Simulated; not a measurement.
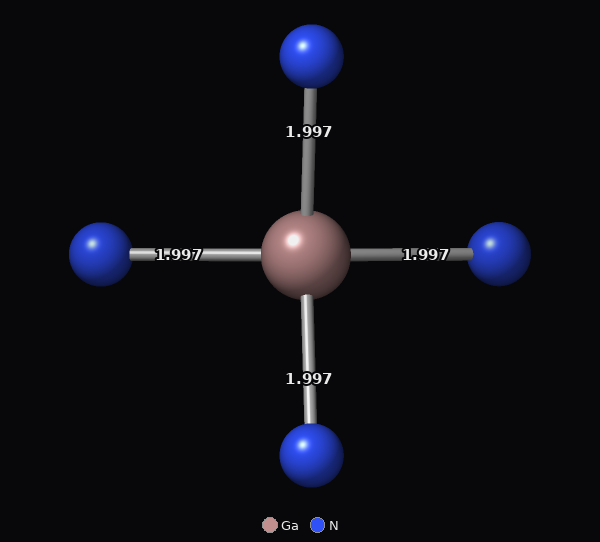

The surroundings of site Ga1 (at 0.500, 0.500, 0.000) in GaN (P4/nmm), with bond lengths in Å.

Origin of the cell: the end point of a relaxation with the program, DFT PBE+D3(BJ), scalar-relativistic, plane waves, PAW; the starting structure was generated, so it need not be a known form of this composition.

```
CELL_PARAMETERS angstrom
3.71951 0.00000 0.00000
0.00000 3.71951 0.00000
0.00000 0.00000 3.50104
ATOMIC_POSITIONS crystal
Ga 0.50000 0.50000 0.00000
Ga 0.00000 0.00000 0.00000
N 0.50000 0.00000 0.79200
N 0.00000 0.50000 0.20800
```

Bond valence s = exp((R0 − d)/b), R0 fitted to published crystal structures with b = 0.37 Å; R0 in Å: Ga3+–N 1.897.

### Calculate the bond-valence sum of Ga1 from the bonds drawn.

4 × 0.763 = 3.05 v.u., against a formal valence of 3: a close match.

### And over the whole structure?

| site | x, y, z | formal valence | bond-valence sum | difference |
| --- | --- | --- | --- | --- |
| Ga1 | 0.500, 0.500, 0.000 | +3 | 3.15 | 0.15 |
| N1 | 0.500, 0.000, 0.792 | −3 | 3.15 | 0.15 |

These sums include all anions within 5 Å. The global instability index (root mean square of the differences over all atoms) is 0.15 v.u.: moderate strain, common in real structures. Cells relaxed with PBE tend to have slightly long bonds, which would lower such sums; a cell held at other lengths needn't follow.

Cost: the PBE+D3(BJ) cell relaxation behind this (4 atoms in its input) took 35 s on one thread of Arm Neoverse V2, with a peak memory of 0.4 GiB. The command was `dft run input.yaml --threads 1 --pin off --max-ram 2048MiB --backend cpu --events-out ev --progress --plain --runs-dir out`. The host was shared with other jobs. The program was a development build.
